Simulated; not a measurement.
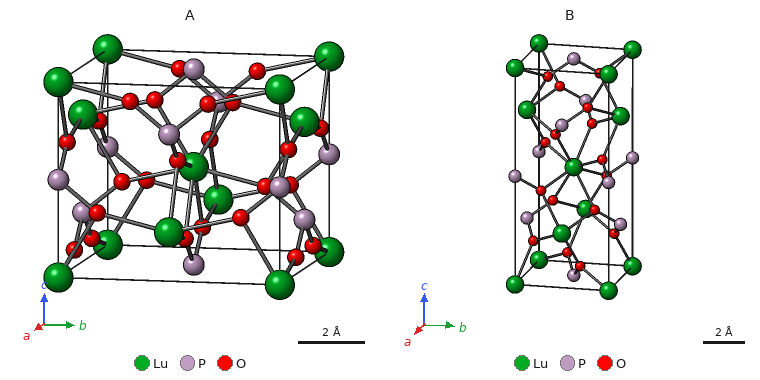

Two structures of LuPO4, each relaxed to rest (conventional cells in solid outline, small ones repeated, not to one scale). Method: DFT PBE, scalar-relativistic, plane waves, PAW, without spin polarisation.

**Name structures A and B.**

A: 24 atoms a cell on a body-centred tetragonal lattice, I4_1/amd. B: 24 atoms a cell on a body-centred tetragonal lattice, I4_1/a.

**Which form lies lower?**

A is lower, by 92 meV/atom at this level of theory (energies at zero smearing). Volumes: A 11.8, B 10.7 Å³/atom.

One or both may be structure types tried for this composition rather than known phases.

Timing: of two timed runs behind this, the shorter took 2.8 min of wall time and the longer 7.9 min, on 4 threads of Arm Neoverse V2 or Intel Xeon Platinum 8259CL (Skylake/Cascade Lake). Shared hosts; development build.
